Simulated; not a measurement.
Run report: GaSb2, geometry relaxation (part 2 of 2)

GaSb2 (P6₃/mmc, 6 atoms in the cell); DFT PBE, scalar-relativistic, plane waves, PAW, no spin polarisation; cutoff 420 eV, 12×12×4 k-mesh, Gaussian smearing of 0.1 eV. The structure was made by swapping elements on the sites of another compound; it need not be a known phase. It belongs to a series of runs on one base structure; here: the structure that the rattled 2H molybdenite type (P6_3/mmc, No. 194) fell into.

Geometry of the input (Å; fractional positions):
```
4.1587  0.0000  0.0000
-2.0794  3.6016  0.0000
0.0000  0.0000  10.9966
Ga 0.3333  0.6667  0.2500
Ga 0.6667  0.3333  0.7500
Sb 0.3333  0.6667  0.5901
Sb 0.6667  0.3333  0.0901
Sb 0.3333  0.6667  0.9099
Sb 0.6667  0.3333  0.4099
```

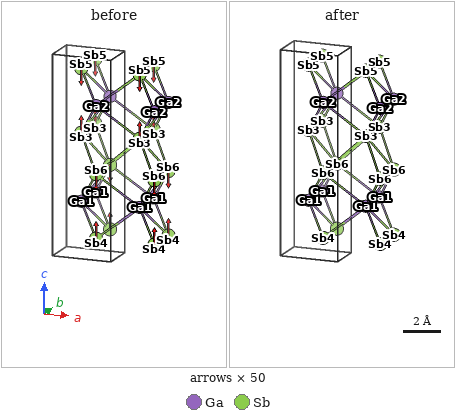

Figure 1. Before (left) and after (right) the relaxation, at one scale (ball-and-stick view of the cell of the calculation, repeated 2 × 2 × 1, seen slightly off an axis). The red arrows give the displacements (without the part carried along by the change of the cell), magnified 50 times. After 4 geometry steps the energy has fallen by 5.1 meV per atom. The largest force component goes from 0.024 to 0.0043 eV/Å. The pressure goes from 0.01 to 0.00 GPa. The largest moves relative to the cell, 0.020 Å, are those of Sb3, Sb4, Sb5 and Sb6. Ga stays in place. The drawn cell changes as follows: a = b 4.159 → 4.070 Å (−2.1 %), c 10.997 → 11.235 Å (+2.2 %); the volume changes by −2.1 %. Among the contacts that change: Ga1–Sb4 2.976 → 2.946 Å, Sb3–Sb6 3.114 → 3.128 Å. Among the angles that change: Ga2–Sb5–Sb4 75.8° → 78.4°, Sb4–Sb5–Sb4 83.8° → 81.2°. The space group stays P6_3/mmc (No. 194). A last SCF at the same geometry on a re-selected plane-wave basis shifts the energy by +0.1 meV per atom. (Atoms are counted from 1 in the order of the input.)

```
basis re-selected at this cell: Δ(F+E_penalty+E_count) = +8.373e-4 eV, ΔP = +0.001 GPa vs the last step (what re-selecting the basis moved, of the pressure what is left beyond the Pulay correction that the steps carried, after the strain that the cell walked since its last selection, with what the two solves' SCF thresholds leave and, on support functions, any second-order correction that the steps lacked; it is no measure of the basis error at this ecutwfc). The dense FFT grid was sized anew with the basis: this SCF ran on 30×30×80 points, the steps before it on 30×30×75, so part of this shift can come from that change (see relax.cell in the input reference). This SCF's stress stands 7.04e-3 GPa from its target on what of the cell is left free (relax.cell.stress_tol is 5.00e-2 GPa) and its largest allowed force component is 4.34e-3 eV/Å (relax.f_tol is 1.00e-2 eV/Å): within both
SCF converged after 6 iterations
Free energy (F): -33503.245113 eV
Harris-Foulkes:  -33503.245113 eV  (|F-HF|=1.96e-10)
Internal energy: -33503.228355 eV  (E = F + TS)
E sigma→0 (E₀):  -33503.236734 eV
Entropy (-TS):   -0.016758 eV (-2.793 meV/atom)
Fermi energy:    9.566278 eV
--- Per-component energies (eV) ---
  E_band       = -767.509562
  E_kinetic    = 1055.021157
  E_local      = -10174.905577  (includes V_loc(G=0)·N_el)
  E_nonlocal   = 2292.807740
  E_hartree    = 4674.033359
  E_xc         = -691.356188
  E_vxc        = -499.725901  (∫ρ·V_xc dr)
  E_paw        = -22272.340811  (= ΣΔE_a)
  E_vpaw       = -2788.773719  (= ΣTr[D̂ρ^β])
  E_aug_tail   = -0.000232  (compensation charges beyond the density's cutoff)
  E_ewald      = -8386.487803
  E_smearing   = -0.016758  (= −TS)
  E_closure    = 0.000000  (closes the sum)
  Σ components = -33503.245113   (vs F -33503.245113, Δ=0.00e0)
--- Forces (eV/Å), atoms counted from 1 ---
  atom   1  Ga    -0.00000000    -0.00000000    -0.00000000
  atom   2  Ga    -0.00000000     0.00000000     0.00000000
  atom   3  Sb    -0.00000000    -0.00000000    -0.00434079
  atom   4  Sb     0.00000000     0.00000000    -0.00434079
  atom   5  Sb    -0.00000000    -0.00000000     0.00434079
  atom   6  Sb     0.00000000     0.00000000     0.00434079
  max |Σ_I F_I| component: 2.31e-17 eV/Å
--- Stress (GPa, compression-positive) ---
        0.007040       0.000000       0.000000
        0.000000       0.007040       0.000000
        0.000000       0.000000      -0.003282
  P = ⅓ Tr σ = 0.0036 GPa (0.036 kbar)
--- Band table (eV; the first three rows and the last of 57) ---
  k-point 0: bands = ["-19.5881", "-19.5881", "-19.5831", "-19.5831", "-19.5757", "-19.5553", "-19.5450", "-19.5450", "-19.5422", "-19.5422", "-19.5321", "-19.5114", "-19.5041", "-19.5041", "-19.5025", "-19.5025", "-19.4751", "-19.4751", "-19.4712", "-19.4712", "-5.2755", "-5.2755", "-5.2750", "-5.2750", "-5.2739", "-5.2712", "-5.2712", "-5.2711", "-5.2711", "-5.2707", "-2.5276", "-1.7488", "-0.7902", "1.5743", "3.3397", "7.0303", "8.2819", "8.9120", "8.9120", "9.7233", "9.7233", "10.3391", "10.3391", "10.6027", "10.6475", "11.6723", "11.6723", "12.9199", "12.9199", "12.9925", "13.4581", "13.4581"]
  k-point 1: bands = ["-19.5874", "-19.5874", "-19.5839", "-19.5839", "-19.5736", "-19.5600", "-19.5445", "-19.5445", "-19.5426", "-19.5426", "-19.5274", "-19.5135", "-19.5039", "-19.5039", "-19.5028", "-19.5028", "-19.4745", "-19.4745", "-19.4718", "-19.4718", "-5.2754", "-5.2754", "-5.2750", "-5.2750", "-5.2734", "-5.2712", "-5.2712", "-5.2712", "-5.2711", "-5.2711", "-2.4593", "-1.9600", "-0.4404", "1.0707", "3.9580", "6.2882", "8.8014", "8.9811", "8.9811", "9.4880", "9.4880", "10.0290", "10.6451", "10.6451", "11.2987", "11.5214", "11.5214", "12.8224", "12.9763", "12.9763", "13.3474", "13.3474"]
  k-point 2: bands = ["-19.5857", "-19.5857", "-19.5857", "-19.5857", "-19.5678", "-19.5678", "-19.5435", "-19.5435", "-19.5435", "-19.5435", "-19.5195", "-19.5195", "-19.5033", "-19.5033", "-19.5033", "-19.5033", "-19.4731", "-19.4731", "-19.4731", "-19.4731", "-5.2753", "-5.2753", "-5.2753", "-5.2753", "-5.2723", "-5.2723", "-5.2712", "-5.2712", "-5.2712", "-5.2712", "-2.2595", "-2.2595", "0.2637", "0.2637", "5.0948", "5.0948", "9.1824", "9.1824", "9.1824", "9.1824", "9.4525", "9.4525", "11.1297", "11.1297", "11.1297", "11.1297", "12.0631", "12.0631", "13.1365", "13.1365", "13.1365", "13.1365"]
  k-point 56: bands = ["-19.5890", "-19.5890", "-19.5578", "-19.5578", "-19.5467", "-19.5467", "-19.5357", "-19.5357", "-19.5339", "-19.5339", "-19.5276", "-19.5276", "-19.5075", "-19.5075", "-19.5054", "-19.5054", "-19.5014", "-19.5014", "-19.4757", "-19.4757", "-5.3033", "-5.3033", "-5.2860", "-5.2860", "-5.2764", "-5.2764", "-5.2597", "-5.2597", "-5.2577", "-5.2577", "0.1684", "0.1684", "0.8837", "0.8837", "3.5446", "3.5446", "5.2547", "5.2547", "5.3782", "5.3782", "7.9923", "7.9923", "8.9675", "8.9675", "9.1293", "9.1293", "12.9844", "12.9844", "13.9689", "13.9689", "15.4246", "15.4246"]
--- Relaxed structure (5 steps of the walk, 5 accepted, 1 SCFs on fresh bases) ---
  F+E_penalty+E_count = -33503.24511280 eV   max|allowed force component| = 4.341e-3 eV/Å   (the final SCF, on the basis selected at the relaxed cell)
  cell:  # Å, volume = 161.2002 Å³
    - [4.070256505771121, -1.3933240458502492e-33, 0.0]
    - [-2.0351282528855603, 3.5249455339166738, 0.0]
    - [0.0, 0.0, 11.23547031092796]
  atoms:
    - { symbol: Ga, position: [0.33333333333333326, 0.6666666666666665, 0.25] }
    - { symbol: Ga, position: [0.6666666666666666, 0.33333333333333326, 0.7499999999999999] }
    - { symbol: Sb, position: [0.33333333333333326, 0.6666666666666665, 0.5918859728836281] }
    - { symbol: Sb, position: [0.6666666666666666, 0.33333333333333326, 0.09188597288362817] }
    - { symbol: Sb, position: [0.33333333333333326, 0.6666666666666665, 0.9081140271163719] }
    - { symbol: Sb, position: [0.6666666666666666, 0.33333333333333326, 0.40811402711637174] }
```

Trajectory as extended XYZ (Å, eV, eV/Å), 6 frames, from step=1 to step=6
```
6
Lattice="4.1587 0.0000 0.0000 -2.0794 3.6016 0.0000 0.0000 0.0000 10.9966" Properties=species:S:1:pos:R:3:forces:R:3 step=1 energy=-33503.21513 pressure_GPa=0.01
Ga    0.0000    2.4010    2.7491    0.0000   0.0000   0.0000
Ga    2.0794    1.2005    8.2474    0.0000   0.0000   0.0000
Sb    0.0000    2.4010    6.4896    0.0000   0.0000   0.0239
Sb    2.0794    1.2005    0.9913    0.0000   0.0000   0.0239
Sb    0.0000    2.4010   10.0053    0.0000   0.0000  -0.0239
Sb    2.0794    1.2005    4.5070    0.0000   0.0000  -0.0239
6
Lattice="4.0905 0.0000 0.0000 -2.0452 3.5424 0.0000 0.0000 0.0000 11.2866" Properties=species:S:1:pos:R:3:forces:R:3 step=2 energy=-33503.24146 pressure_GPa=-0.56
Ga    0.0000    2.3616    2.8217    0.0000   0.0000   0.0000
Ga    2.0452    1.1808    8.4650    0.0000   0.0000   0.0000
Sb    0.0000    2.3616    6.6674    0.0000   0.0000  -0.0044
Sb    2.0452    1.1808    1.0240    0.0000   0.0000  -0.0044
Sb    0.0000    2.3616   10.2626    0.0000   0.0000   0.0044
Sb    2.0452    1.1808    4.6193    0.0000   0.0000   0.0044
6
Lattice="4.0621 0.0000 0.0000 -2.0311 3.5179 0.0000 0.0000 0.0000 11.2458" Properties=species:S:1:pos:R:3:forces:R:3 step=3 energy=-33503.24541 pressure_GPa=0.18
Ga    0.0000    2.3453    2.8115    0.0000   0.0000   0.0000
Ga    2.0311    1.1726    8.4344    0.0000   0.0000   0.0000
Sb    0.0000    2.3453    6.6472    0.0000   0.0000   0.0238
Sb    2.0311    1.1726    1.0243    0.0000   0.0000   0.0238
Sb    0.0000    2.3453   10.2216    0.0000   0.0000  -0.0238
Sb    2.0311    1.1726    4.5986    0.0000   0.0000  -0.0238
6
Lattice="4.0712 0.0000 0.0000 -2.0356 3.5257 0.0000 0.0000 0.0000 11.2442" Properties=species:S:1:pos:R:3:forces:R:3 step=4 energy=-33503.24572 pressure_GPa=0.00
Ga    0.0000    2.3505    2.8110    0.0000   0.0000   0.0000
Ga    2.0356    1.1752    8.4331    0.0000   0.0000   0.0000
Sb    0.0000    2.3505    6.6466    0.0000   0.0000   0.0151
Sb    2.0356    1.1752    1.0245    0.0000   0.0000   0.0151
Sb    0.0000    2.3505   10.2197    0.0000   0.0000  -0.0151
Sb    2.0356    1.1752    4.5976    0.0000   0.0000  -0.0151
6
Lattice="4.0703 0.0000 0.0000 -2.0351 3.5249 0.0000 0.0000 0.0000 11.2355" Properties=species:S:1:pos:R:3:forces:R:3 step=5 energy=-33503.24595 pressure_GPa=0.00
Ga    0.0000    2.3500    2.8089    0.0000   0.0000   0.0000
Ga    2.0351    1.1750    8.4266    0.0000   0.0000   0.0000
Sb    0.0000    2.3500    6.6501    0.0000   0.0000  -0.0043
Sb    2.0351    1.1750    1.0324    0.0000   0.0000  -0.0043
Sb    0.0000    2.3500   10.2031    0.0000   0.0000   0.0043
Sb    2.0351    1.1750    4.5854    0.0000   0.0000   0.0043
6
Lattice="4.0703 0.0000 0.0000 -2.0351 3.5249 0.0000 0.0000 0.0000 11.2355" Properties=species:S:1:pos:R:3:forces:R:3 step=6 energy=-33503.24511 pressure_GPa=0.00
Ga    0.0000    2.3500    2.8089    0.0000   0.0000   0.0000
Ga    2.0351    1.1750    8.4266    0.0000   0.0000   0.0000
Sb    0.0000    2.3500    6.6501    0.0000   0.0000  -0.0043
Sb    2.0351    1.1750    1.0324    0.0000   0.0000  -0.0043
Sb    0.0000    2.3500   10.2031    0.0000   0.0000   0.0043
Sb    2.0351    1.1750    4.5854    0.0000   0.0000   0.0043
```

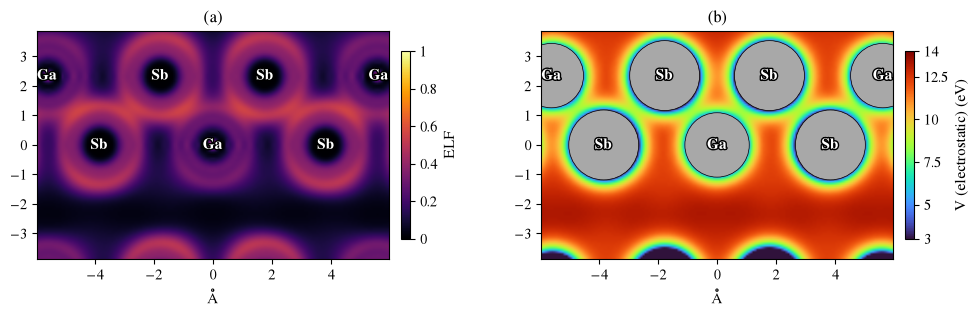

Figure 2. (a) ELF; (b) electrostatic potential (local pseudopotential plus Hartree) felt by an electron on the (110) plane of the conventional cell. Grey discs, where drawn, cover atomic cores. Ga–Sb (2.95 Å): the ELF is about 0.55 at the midpoint, as expected for nearly free electrons, as in a simple metal. Sb–Sb (3.13 Å): the ELF is about 0.55 at the midpoint (metallic bonding. The strong features right at Ga lie inside the PAW spheres (semicore, d or f shells) and say nothing about bonding. Outside the cores the potential energy rises away from the atoms and is highest about 2.4 Å from the nearest atoms; outside the discs it spans about 10 eV, and its zero is arbitrary. The plotted fields are those of the smooth pseudo-waves, so they aren't physical inside the PAW spheres.

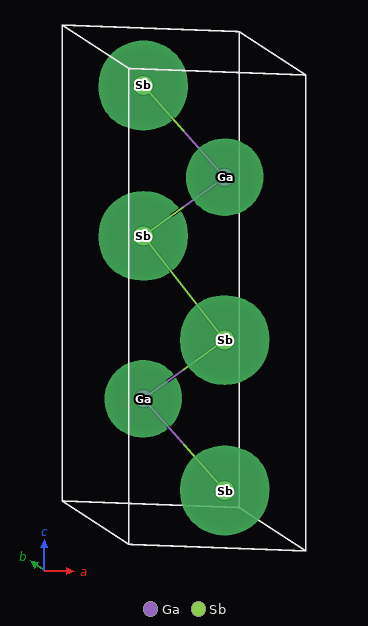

Figure 3. Isosurface of the valence electron density at 0.5 e/Å³ (green), seen slightly off an axis. Sticks mark near contacts. The outline is the cell set on symmetry axes. At this value the density breaks into separate islands; it holds about 75 % of the electrons treated as valence (semicore included). It is pinched off along the Ga–Sb (2.95 Å) and Sb–Sb (3.13 Å) contacts. On the grid the lowest density along these lines, outside the cores, is 0.24 e/Å³ (Ga–Sb, 2.95 Å) and 0.24 e/Å³ (Sb–Sb, 3.13 Å).

Timing: the PBE cell relaxation behind this (6 atoms in its input) took 2.6 min of wall time on one thread of Intel Xeon Platinum 8375C (Ice Lake), with a peak memory of 0.7 GiB. The command was `dft run input.yaml --threads 1 --pin off --max-ram 2560MiB --backend cpu --events-out ev --progress --plain --runs-dir out`. The host was shared, so the time is rough. The program was a development build.
